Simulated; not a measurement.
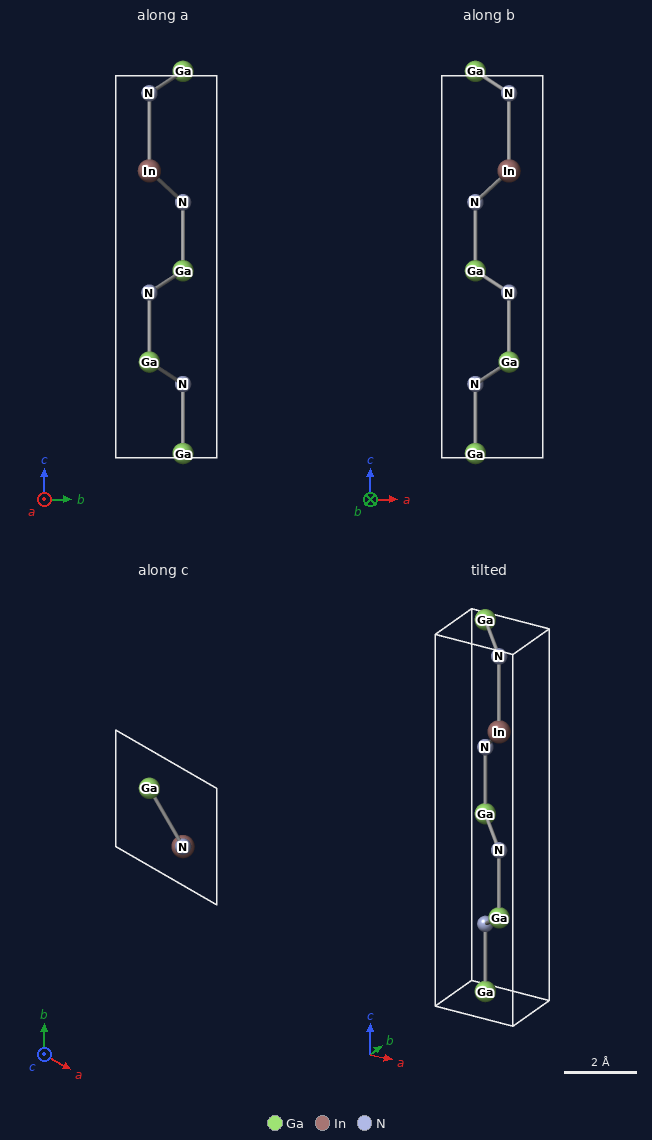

Ball-and-stick representation of a periodic structure, projected along the a axis, along the b axis, along the c axis and slightly off an axis. The frame is the conventional unit cell; atoms at its boundary are shown with their periodic copies.

Lattice parameters: a = 3.2669 Å, b = 3.2669 Å, c = 10.7184 Å, α = 90.000°, β = 90.000°, γ = 120.000°.

Question: Record the structure as a CIF with its space group and independent sites, with free fractional coordinates to two decimals.

Answer:
```cif
data_structure
_symmetry_space_group_name_H-M 'P 3 m 1'
_symmetry_Int_Tables_number 156
_cell_length_a 3.2669
_cell_length_b 3.2669
_cell_length_c 10.7184
_cell_angle_alpha 90.000
_cell_angle_beta 90.000
_cell_angle_gamma 120.000
_cell_volume 99.07
loop_
_atom_site_label
_atom_site_type_symbol
_atom_site_symmetry_multiplicity
_atom_site_Wyckoff_symbol
_atom_site_fract_x
_atom_site_fract_y
_atom_site_fract_z
_atom_site_occupancy
Ga1 Ga 1 b 0.3333 0.6667 0.01 1
Ga2 Ga 1 b 0.3333 0.6667 0.49 1
Ga3 Ga 1 c 0.6667 0.3333 0.25 1
In1 In 1 c 0.6667 0.3333 0.75 1
N1 N 1 b 0.3333 0.6667 0.19 1
N2 N 1 b 0.3333 0.6667 0.67 1
N3 N 1 c 0.6667 0.3333 0.43 1
N4 N 1 c 0.6667 0.3333 0.95 1
```

It goes back to a structure type filled with these elements by a generator (whether the compound takes this form wasn't checked). A relaxation with DFT, r2SCAN, plane waves, PAW gave the geometry drawn.

The r2SCAN relaxation behind this (8 atoms in its input) took 49 s on 4 threads of Arm Neoverse V2, with a peak memory of 0.72 GiB. Command: `dft run input.yaml --threads 4 --pin off --max-ram 6451MiB --backend cpu --events-out ev --progress --plain --runs-dir out`. The host was shared with other jobs. The program was a development build.
